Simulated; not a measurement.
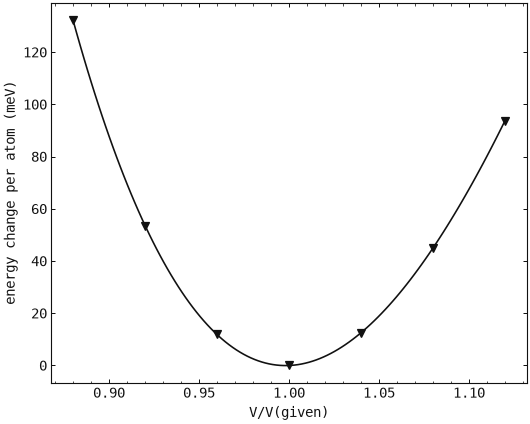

The plot gives the computed energy change per atom against V/V(given).

Calculation: plane-wave DFT, scalar-relativistic PAW made under PBE with cores redone for the functional, no dispersion; the given relaxed cell is scaled uniformly, energy at zero smearing counts from the unscaled cell, pressure at the given Fermi-Dirac smearing is positive in compression. Level: PBE, no spin polarisation.

For which of these solids was it computed?
A. P, Fm-3m (No. 225), 14.5 Å³/atom
B. Mo, Fd-3m (No. 227), 23.0 Å³/atom
C. Li, P6/mmm (No. 191), 20.2 Å³/atom

Answer. B, Mo: energy change per atom from 0 meV to 132 meV, V0 22.99 Å³/atom, B0 107 GPa. The others give: Li, energy change per atom from 0.00 meV to 15.19 meV, V0 20.26 Å³/atom, B0 13.7 GPa; P, energy change per atom from 0.00 meV to 80.50 meV, V0 14.62 Å³/atom, B0 94.8 GPa.

Cost: 21 timed runs behind this (PBE equation of state) needed 1.3 to 6.4 s of wall time each (median 3.3 s), on one thread of Intel Xeon Platinum 8259CL (Skylake/Cascade Lake). The hosts were shared with other jobs. The program was a development build.
